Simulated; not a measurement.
Nudged elastic band of InSi$_{24}$H$_{11}$ (part 3 of 3)

InSi$_{24}$H$_{11}$ (slab, 36 atoms in the cell); DFT r2SCAN-D3(BJ), scalar-relativistic, plane waves, PAW, PAW set soft_1, no spin polarisation; cutoff 500 eV, 1×2×1 k-mesh, Gaussian smearing of 0.05 eV. The input holds or restrains some coordinates. It belongs to a series of runs on one base structure; here: band between the two ends.

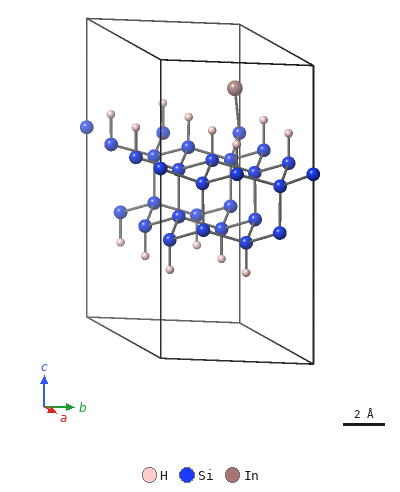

Fig. 1: The starting structure (ball-and-stick view of the cell of the calculation, with the vacuum cut short, seen slightly off an axis). An atom can appear more than once, as a periodic image.

### The last band as extended XYZ, continued
```
36
Lattice="11.5188 0.0000 0.0000 3.8396 6.6504 0.0000 0.0000 0.0000 19.8688" Properties=species:S:1:pos:R:3:forces:R:3 image=1 energy=-21123.00432
H     1.9198    1.1084    1.0000   -0.0256   0.0076   0.0808
H     5.7594    1.1084    1.0000    0.0093   0.0013   0.0858
H     9.5990    1.1084    1.0000    0.0218  -0.0098   0.0965
H     3.8396    4.4336    1.0000   -0.0053   0.0361   0.0807
H     7.6792    4.4336    1.0000    0.0286  -0.0086   0.0712
H    11.5188    4.4336    1.0000    0.0562  -0.0197   0.0865
Si    1.9198    1.1084    2.5000   -0.1761   0.0297  -0.1643
Si    5.7594    1.1084    2.5000    0.0454  -0.0316  -0.1536
Si    9.5990    1.1084    2.5000    0.1727  -0.1148  -0.0117
Si    3.8396    4.4336    2.5000   -0.1048   0.1513  -0.1673
Si    7.6792    4.4336    2.5000    0.0735  -0.0480  -0.1799
Si   11.5188    4.4336    2.5000    0.2073  -0.1272   0.1386
Si   -0.0020    2.2099    3.2952    0.0043   0.0010   0.0029
Si    3.8368    2.2203    3.2177    0.0020   0.0019  -0.0035
Si    7.6826    2.2155    3.2403   -0.0002   0.0008   0.0024
Si    1.9267    5.5478    3.2980    0.0039  -0.0026   0.0027
Si    5.7664    5.5401    3.2331    0.0002  -0.0037  -0.0136
Si    9.6039    5.5383    3.2350    0.0038  -0.0002   0.0002
Si    0.0305    2.1025    5.6647    0.0038   0.0040   0.0063
Si    3.8163    2.2362    5.5416    0.0085  -0.0101  -0.0103
Si    7.7097    2.1834    5.5781    0.0110  -0.0009   0.0113
Si    2.0365    5.5581    5.6690   -0.0005  -0.0054  -0.0059
Si    5.7263    5.5795    5.5660    0.0164  -0.0167  -0.0193
Si    9.6610    5.5010    5.5705    0.0105  -0.0084   0.0116
Si    0.0844   -0.0482    6.6837    0.0229  -0.0089  -0.0283
Si    3.8895    0.0050    6.2215    0.0090  -0.0130   0.0028
Si    7.7313   -0.0275    6.3488    0.0019   0.0019   0.0031
Si    1.9087    3.3225    6.3571    0.0123  -0.0098   0.0077
Si    5.7702    3.3116    6.2308    0.0130  -0.0132   0.0050
Si    9.6290    3.2853    6.3444    0.0000   0.0020   0.0138
H     3.9212    0.1046    7.7359    0.0151  -0.0195   0.0034
H     7.6500    0.0088    7.8422    0.0092  -0.0045   0.0021
H     1.9871    3.2708    7.8518    0.0108  -0.0047   0.0037
H     5.7023    3.2320    7.7451    0.0092  -0.0080  -0.0022
H     9.5585    3.3251    7.8392    0.0024  -0.0007   0.0083
In    6.0558    5.4003    8.8293   -0.4726   0.2524   0.0320
36
Lattice="11.5188 0.0000 0.0000 3.8396 6.6504 0.0000 0.0000 0.0000 19.8688" Properties=species:S:1:pos:R:3:forces:R:3 image=2 energy=-21122.42537
H     1.9198    1.1084    1.0000   -0.0142  -0.0070   0.0769
H     5.7594    1.1084    1.0000    0.0038   0.0026   0.0849
H     9.5990    1.1084    1.0000    0.0001   0.0043   0.0885
H     3.8396    4.4336    1.0000    0.0189   0.0400   0.0799
H     7.6792    4.4336    1.0000    0.0089   0.0022   0.0752
H    11.5188    4.4336    1.0000    0.0136   0.0102   0.0773
Si    1.9198    1.1084    2.5000   -0.2201  -0.0259  -0.0976
Si    5.7594    1.1084    2.5000    0.0336  -0.0220  -0.1489
Si    9.5990    1.1084    2.5000    0.1803  -0.1349  -0.0525
Si    3.8396    4.4336    2.5000   -0.0711   0.2418  -0.1119
Si    7.6792    4.4336    2.5000   -0.0304   0.0083  -0.1210
Si   11.5188    4.4336    2.5000    0.1983  -0.1151   0.0613
Si   -0.0053    2.2156    3.2886    0.0065   0.0077   0.0044
Si    3.8364    2.2226    3.2153    0.0034  -0.0002  -0.0121
Si    7.6820    2.2167    3.2370   -0.0047   0.0037   0.0034
Si    1.9209    5.5472    3.2918    0.0008  -0.0075   0.0013
Si    5.7650    5.5423    3.2636    0.0024  -0.0106  -0.0016
Si    9.6014    5.5374    3.2310    0.0015   0.0007  -0.0060
Si    0.0236    2.0836    5.6495   -0.0017  -0.0061  -0.0035
Si    3.7937    2.2648    5.5393   -0.0084   0.0049  -0.0215
Si    7.6828    2.1913    5.5764    0.0038   0.0059   0.0110
Si    2.0304    5.5806    5.6533    0.0031   0.0086  -0.0134
Si    5.6746    5.6183    5.6176   -0.0089  -0.0059   0.0184
Si    9.6342    5.5192    5.5693    0.0048  -0.0040   0.0172
Si    0.0295   -0.0221    6.7445    0.0040   0.0070  -0.0221
Si    3.8578    0.0354    6.2127   -0.0004   0.0078  -0.0295
Si    7.7164   -0.0240    6.3401   -0.0046   0.0065   0.0006
Si    1.8793    3.3434    6.3470   -0.0001  -0.0031   0.0118
Si    5.7478    3.3396    6.2311   -0.0015  -0.0151   0.0188
Si    9.6232    3.2866    6.3085   -0.0046   0.0075   0.0169
H     3.9045    0.1764    7.7280    0.0188   0.0139   0.0162
H     7.6363    0.0134    7.8364    0.0058  -0.0032  -0.0025
H     1.9663    3.2838    7.8401    0.0079  -0.0015  -0.0021
H     5.6722    3.2365    7.7498   -0.0297  -0.0270  -0.0272
H     9.5577    3.3212    7.8175   -0.0012   0.0087  -0.0024
In    7.2395    4.7634    8.7454   -0.1187  -0.0030   0.0121
36
Lattice="11.5188 0.0000 0.0000 3.8396 6.6504 0.0000 0.0000 0.0000 19.8688" Properties=species:S:1:pos:R:3:forces:R:3 image=3 energy=-21122.28174
H     1.9198    1.1084    1.0000    0.0538   0.0181   0.0733
H     5.7594    1.1084    1.0000   -0.0030  -0.0375   0.0915
H     9.5990    1.1084    1.0000   -0.0233   0.0091   0.0834
H     3.8396    4.4336    1.0000   -0.0082   0.0125   0.0776
H     7.6792    4.4336    1.0000    0.0390   0.0066   0.0798
H    11.5188    4.4336    1.0000   -0.0488   0.0496   0.0719
Si    1.9198    1.1084    2.5000   -0.0776  -0.0493  -0.1275
Si    5.7594    1.1084    2.5000   -0.0340   0.0200  -0.0787
Si    9.5990    1.1084    2.5000    0.1429  -0.1523  -0.1015
Si    3.8396    4.4336    2.5000   -0.0644   0.1865  -0.1311
Si    7.6792    4.4336    2.5000   -0.1579   0.0192  -0.0677
Si   11.5188    4.4336    2.5000    0.1813  -0.0835   0.0308
Si    0.0001    2.2158    3.2592   -0.0010   0.0029   0.0015
Si    3.8414    2.2257    3.2394   -0.0014   0.0019  -0.0004
Si    7.6803    2.2148    3.2370    0.0015   0.0010   0.0009
Si    1.9165    5.5462    3.2836   -0.0020  -0.0020  -0.0009
Si    5.7564    5.5437    3.2636    0.0006  -0.0001  -0.0011
Si    9.5959    5.5357    3.2421    0.0021  -0.0031  -0.0030
Si    0.0658    2.0578    5.5971    0.0024  -0.0015  -0.0026
Si    3.8493    2.2849    5.5799    0.0006   0.0015  -0.0092
Si    7.6615    2.1917    5.5771   -0.0010   0.0006  -0.0027
Si    2.0098    5.5813    5.6369    0.0049   0.0025   0.0016
Si    5.6412    5.6176    5.6075   -0.0037  -0.0005   0.0048
Si    9.5982    5.5193    5.6015    0.0013  -0.0005   0.0008
Si   -0.0072   -0.0095    6.7418   -0.0027   0.0009  -0.0060
Si    3.7891    0.0436    6.2221   -0.0043   0.0057  -0.0034
Si    7.6984   -0.0292    6.3375    0.0038   0.0036  -0.0021
Si    1.8957    3.3405    6.3344   -0.0005  -0.0036  -0.0014
Si    5.7861    3.3850    6.3213   -0.0029  -0.0023   0.0056
Si    9.6546    3.2327    6.2215    0.0024  -0.0060   0.0142
H     3.7532    0.1407    7.7437   -0.0022  -0.0036   0.0053
H     7.6313    0.0031    7.8414   -0.0003  -0.0001   0.0008
H     1.9295    3.2886    7.8300    0.0030   0.0003   0.0021
H     5.8012    3.3443    7.8284   -0.0008   0.0010  -0.0026
H     9.6604    3.1548    7.7452    0.0017  -0.0050  -0.0121
In    8.5309    4.9211    8.8011   -0.0017   0.0072   0.0080
36
Lattice="11.5188 0.0000 0.0000 3.8396 6.6504 0.0000 0.0000 0.0000 19.8688" Properties=species:S:1:pos:R:3:forces:R:3 image=4 energy=-21122.43794
H     1.9198    1.1084    1.0000    0.0381   0.0141   0.0834
H     5.7594    1.1084    1.0000   -0.0088  -0.0219   0.0924
H     9.5990    1.1084    1.0000   -0.0289   0.0167   0.0848
H     3.8396    4.4336    1.0000    0.0110  -0.0180   0.0796
H     7.6792    4.4336    1.0000    0.0380   0.0228   0.0774
H    11.5188    4.4336    1.0000   -0.0478   0.0384   0.0674
Si    1.9198    1.1084    2.5000   -0.0868  -0.0495  -0.0645
Si    5.7594    1.1084    2.5000   -0.0728   0.1052  -0.0838
Si    9.5990    1.1084    2.5000    0.1641  -0.1176  -0.1115
Si    3.8396    4.4336    2.5000   -0.0037   0.1100  -0.0967
Si    7.6792    4.4336    2.5000   -0.2093   0.0507  -0.0927
Si   11.5188    4.4336    2.5000    0.2220  -0.1489  -0.0336
Si   -0.0031    2.2165    3.2666    0.0021   0.0058  -0.0024
Si    3.8379    2.2210    3.2542    0.0005  -0.0040  -0.0021
Si    7.6814    2.2180    3.2332   -0.0074  -0.0022  -0.0003
Si    1.9189    5.5447    3.2698   -0.0037  -0.0033   0.0020
Si    5.7558    5.5445    3.2746    0.0026   0.0010   0.0000
Si    9.6007    5.5376    3.2236    0.0007   0.0046  -0.0061
Si    0.0362    2.0676    5.6089    0.0052  -0.0090   0.0199
Si    3.8341    2.2481    5.6031   -0.0032   0.0050  -0.0222
Si    7.6456    2.2304    5.5710   -0.0008  -0.0003  -0.0146
Si    2.0351    5.5655    5.6153    0.0059   0.0023   0.0020
Si    5.6391    5.6006    5.6242   -0.0056  -0.0011   0.0009
Si    9.5954    5.5202    5.5742    0.0025   0.0036   0.0211
Si   -0.0113   -0.0086    6.7437   -0.0025   0.0021  -0.0062
Si    3.7916    0.0055    6.2672   -0.0047  -0.0037   0.0044
Si    7.7282   -0.0097    6.2471    0.0090   0.0027   0.0169
Si    1.8823    3.3314    6.3327   -0.0033  -0.0006   0.0075
Si    5.7524    3.3701    6.3444   -0.0006  -0.0023  -0.0014
Si    9.6352    3.2541    6.2537    0.0003  -0.0006  -0.0171
H     3.8095    0.0107    7.7914   -0.0004   0.0046  -0.0042
H     7.7151    0.0366    7.7717   -0.0014   0.0007  -0.0048
H     1.9041    3.3149    7.8309    0.0039  -0.0022  -0.0031
H     5.7805    3.3146    7.8426   -0.0007  -0.0014   0.0014
H     9.5869    3.2493    7.7770   -0.0035  -0.0137   0.0041
In    9.6210    5.5115    8.7712   -0.0101   0.0099   0.0023
36
Lattice="11.5188 0.0000 0.0000 3.8396 6.6504 0.0000 0.0000 0.0000 19.8688" Properties=species:S:1:pos:R:3:forces:R:3 image=5 energy=-21122.30774
H     1.9198    1.1084    1.0000    0.0367   0.0123   0.0846
H     5.7594    1.1084    1.0000   -0.0582  -0.0346   0.0837
H     9.5990    1.1084    1.0000   -0.0182   0.0112   0.0788
H     3.8396    4.4336    1.0000    0.0194  -0.0241   0.0884
H     7.6792    4.4336    1.0000    0.0418   0.0656   0.0725
H    11.5188    4.4336    1.0000   -0.0462   0.0356   0.0686
Si    1.9198    1.1084    2.5000   -0.0519  -0.0803  -0.0464
Si    5.7594    1.1084    2.5000   -0.1903   0.0200  -0.0940
Si    9.5990    1.1084    2.5000    0.1825  -0.1254  -0.1677
Si    3.8396    4.4336    2.5000    0.0452   0.0843  -0.0181
Si    7.6792    4.4336    2.5000   -0.1796   0.1874  -0.1118
Si   11.5188    4.4336    2.5000    0.1720  -0.1192  -0.0425
Si   -0.0032    2.2172    3.2616    0.0078   0.0002  -0.0003
Si    3.8336    2.2205    3.2698    0.0004  -0.0003   0.0005
Si    7.6766    2.2203    3.2019   -0.0061  -0.0063  -0.0002
Si    1.9194    5.5438    3.2623   -0.0032  -0.0025   0.0017
Si    5.7557    5.5463    3.2862   -0.0012  -0.0003   0.0011
Si    9.6047    5.5359    3.2415    0.0000   0.0089  -0.0009
Si    0.0109    2.0700    5.6034   -0.0052  -0.0013   0.0059
Si    3.8136    2.2269    5.6293    0.0019  -0.0006  -0.0159
Si    7.6015    2.2506    5.5189    0.0060   0.0018   0.0130
Si    2.0297    5.5800    5.6055   -0.0018   0.0037   0.0051
Si    5.6553    5.6118    5.6426    0.0005  -0.0009  -0.0032
Si    9.5822    5.5363    5.6001   -0.0031  -0.0032  -0.0049
Si   -0.0175   -0.0031    6.7360   -0.0012   0.0014  -0.0019
Si    3.8043   -0.0060    6.3529   -0.0013  -0.0020   0.0053
Si    7.7261    0.0257    6.2110    0.0010   0.0010  -0.0104
Si    1.8561    3.3433    6.3228    0.0002  -0.0021   0.0065
Si    5.7238    3.3774    6.3471    0.0053  -0.0014   0.0008
Si    9.5929    3.2481    6.2060    0.0025   0.0038  -0.0070
H     3.8744   -0.0253    7.8552    0.0020   0.0017   0.0012
H     7.7558    0.1688    7.7276   -0.0048  -0.0037   0.0079
H     1.8425    3.3516    7.8317    0.0052  -0.0030  -0.0107
H     5.8024    3.2980    7.8405   -0.0039   0.0000  -0.0003
H     9.4739    3.1496    7.7231   -0.0070  -0.0056   0.0099
In   10.6837    4.8808    8.7763    0.0526  -0.0220   0.0009
36
Lattice="11.5188 0.0000 0.0000 3.8396 6.6504 0.0000 0.0000 0.0000 19.8688" Properties=species:S:1:pos:R:3:forces:R:3 image=6 energy=-21122.48736
H     1.9198    1.1084    1.0000   -0.0043   0.0065   0.0853
H     5.7594    1.1084    1.0000    0.0175  -0.0188   0.0669
H     9.5990    1.1084    1.0000    0.0016   0.0002   0.0910
H     3.8396    4.4336    1.0000   -0.0076   0.0149   0.0890
H     7.6792    4.4336    1.0000    0.0023   0.0244   0.0760
H    11.5188    4.4336    1.0000   -0.0007   0.0099   0.0724
Si    1.9198    1.1084    2.5000   -0.1018  -0.1160  -0.0502
Si    5.7594    1.1084    2.5000   -0.0174  -0.0315  -0.2333
Si    9.5990    1.1084    2.5000    0.1287  -0.0961  -0.0648
Si    3.8396    4.4336    2.5000    0.0395   0.1458  -0.0302
Si    7.6792    4.4336    2.5000   -0.1617   0.1250  -0.0780
Si   11.5188    4.4336    2.5000    0.0991  -0.0663  -0.0162
Si   -0.0026    2.2191    3.2707    0.0162   0.0110  -0.0010
Si    3.8419    2.2164    3.2312    0.0014   0.0055   0.0023
Si    7.6792    2.2190    3.2285   -0.0087   0.0046   0.0024
Si    1.9168    5.5441    3.2739    0.0017  -0.0179   0.0002
Si    5.7540    5.5457    3.2887    0.0006  -0.0049   0.0007
Si    9.6002    5.5384    3.2344   -0.0021   0.0009  -0.0020
Si    0.0103    2.0760    5.6264   -0.0136  -0.0152   0.0102
Si    3.8811    2.1878    5.5635    0.0044  -0.0021  -0.0096
Si    7.6487    2.2308    5.5611    0.0073  -0.0069   0.0072
Si    2.0145    5.5914    5.6322    0.0103   0.0152   0.0039
Si    5.6578    5.5997    5.6477   -0.0050   0.0023  -0.0069
Si    9.5814    5.5328    5.5746   -0.0022   0.0021   0.0018
Si   -0.0126   -0.0066    6.7440   -0.0017   0.0044  -0.0134
Si    3.8097   -0.0193    6.3402    0.0061  -0.0010   0.0011
Si    7.6855    0.0016    6.2722   -0.0028  -0.0014   0.0095
Si    1.9382    3.3043    6.2279    0.0037  -0.0002  -0.0150
Si    5.7522    3.3606    6.3419   -0.0024   0.0010   0.0002
Si    9.6092    3.2901    6.2644    0.0015   0.0027   0.0046
H     3.8766    0.0173    7.8353   -0.0013  -0.0039   0.0017
H     7.6386    0.0671    7.7855   -0.0027   0.0032  -0.0021
H     2.0917    3.2159    7.7433   -0.0001   0.0027   0.0057
H     5.7559    3.2751    7.8358    0.0018   0.0024  -0.0026
H     9.5072    3.2833    7.7777   -0.0021   0.0037  -0.0013
In   11.7035    4.2675    8.6846   -0.0051  -0.0063  -0.0057
```

### Key numbers

```tsv
quantity	value
outcome	converged under the restraints of the input
barrier, forward	1.059 eV
barrier, backward	0.206 eV
electrons treated	120
hardware	4 threads of Arm Neoverse V2, 24 GiB of memory available, shared host
wall time	27 min (CPU time 1.8 h)
peak memory	5.6 GiB
```

### Remarks

Notes on the run: the dispersion correction has no parameters fitted for this combination and takes those fitted for r2SCAN with other terms. So coarse a mesh can miss the band edges, so the true gap of this method can be much smaller, or zero. The k-point mesh is coarse for a cell of this size, so the results may not be converged. The order of the saddle point was not checked.
